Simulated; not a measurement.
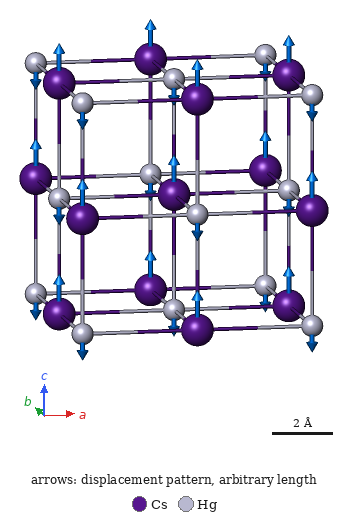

One vibrational mode of solid CsHg (a generated structure) at the zone centre. Displacements are drawn as blue arrows; their common scale and sign are arbitrary. Style: ball-and-stick. Shown: the conventional cell (4 times the calculation's cell), slightly off an axis. Lengths and directions refer to the drawn axes.

Computed with DFT PBE, scalar-relativistic, plane waves, PAW.

The input:
```yaml
crystal:
  lattice:
    - [0.0, 3.9316167222, 3.9316167222]
    - [3.9316167222, 0.0, 3.9316167222]
    - [3.9316167222, 3.9316167222, 0.0]
  atoms:
    - { symbol: Cs, position: [0.5, 0.5, 0.5] }
    - { symbol: Hg, position: [0.0, 0.0, 0.0] }
basis:
  ecutwfc: 420
kpoints:
  mp_grid: { grid: [12, 12, 12] }
hamiltonian:
  xc: pbe
scf:
  occupations: { method: fermi_dirac, width: 0.15 }
output:
  eigenvalues: true
phonons:
  method: dfpt
  eigenvectors: true
```

Launched with:
```bash
dft run input.yaml --threads 1 --pin off --max-ram 2048MiB --backend cpu --events-out ev --progress --plain --runs-dir out
```

The frequencies depend somewhat on the k-mesh and the smearing.

Q: Describe the mode and give its frequency.

A: This is the T₁u mode (triply degenerate; one member of the set is drawn) at 1.34 THz, the only optical level, infrared-active by symmetry. The Cs sublattice moves against the Hg sublattice, along c; the kinetic energy is shared as Cs 60 %, Hg 40 %. In this calculation the crystal has no gap, so free carriers would screen its infrared response.

The PBE phonon run behind this took 2 min of wall time on one thread of Arm Neoverse V1, with a peak memory of 1.5 GiB. The host was shared, and the program was a development build.
